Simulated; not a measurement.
System: zincblende GeSi, space group F-43m (No. 216), 2 atoms in the primitive cell, relaxed with r2SCAN; unstrained, cubic a = 5.545 Å. The cell is strained biaxially in the xy plane; the length along z is relaxed again with r2SCAN. Points keep the names of the unstrained cell; those that the strain makes unlike carry their directions on the cubic axes x, y, z. Level of theory: PBE, built-in PAW set, no spin polarisation, no spin-orbit coupling, 8×8×8 k mesh, 420 eV cutoff, Fermi-Dirac smearing of 0.02 eV.

At 0 % the lowest conduction levels at the points plotted lie 0.61 eV (X [100]/[010]), 0.61 eV (X [001]) and 1.65 eV (Γ) above the valence top at Γ.

**How does each level move from −3.04 % to 0 %?**

X [100]/[010] rises by 0.34 eV, X [001] falls by 0.06 eV and Γ falls by 0.24 eV. Unstrained, the X points are equivalent. At −3.04 % the lowest conduction level is 0.27 eV at X [100]/[010] and 0.67 eV at X [001] above the valence top, a splitting of 0.41 eV, or 134 meV for each 1 % of strain on average.

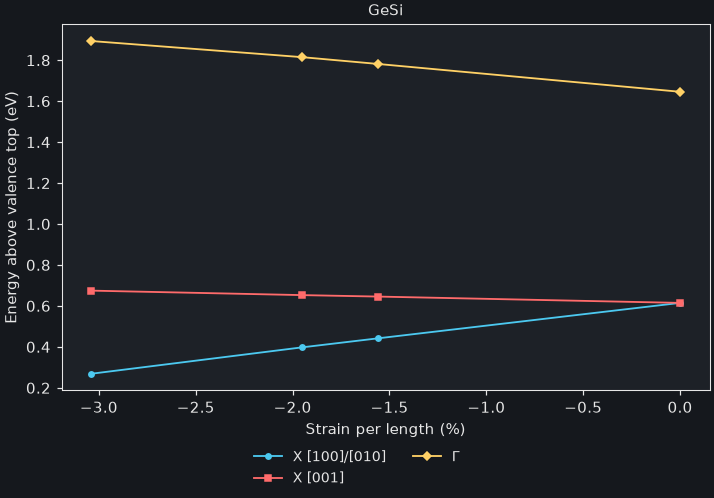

Lowest conduction level at each named k point, counted from the valence-band top at Γ.

| strain | X [100]/[010] (eV) | X [001] (eV) | Γ (eV) |
| --- | --- | --- | --- |
| −3.04 % | 0.27 | 0.67 | 1.89 |
| −1.95 % | 0.40 | 0.65 | 1.81 |
| −1.56 % | 0.44 | 0.65 | 1.78 |
| 0 % | 0.61 | 0.61 | 1.65 |

The smallest gap over all k points computed is 0.24, 0.37, 0.42 and 0.56 eV in turn; it lies up to 0.05 eV under the lowest value plotted. The strain splits the threefold valence top at Γ, and levels count from its highest part. Spin-orbit coupling is left out, which matters for Ge. LDA, GGA and most meta-GGA functionals understate gaps. The cell was built by a generator and needn't be a form met in nature.

Time and hardware: 4 timed runs behind this (PBE single point; inputs of 2 atoms) needed 0.63 to 5.8 s of wall time each, on 2 to 4 threads (processor not recorded). Launch command of the longest: `dft run input.yaml --threads 2 --pin off --max-ram 2211MiB --backend cpu --events-out ev --progress --plain --runs-dir out`. The program was a development build.
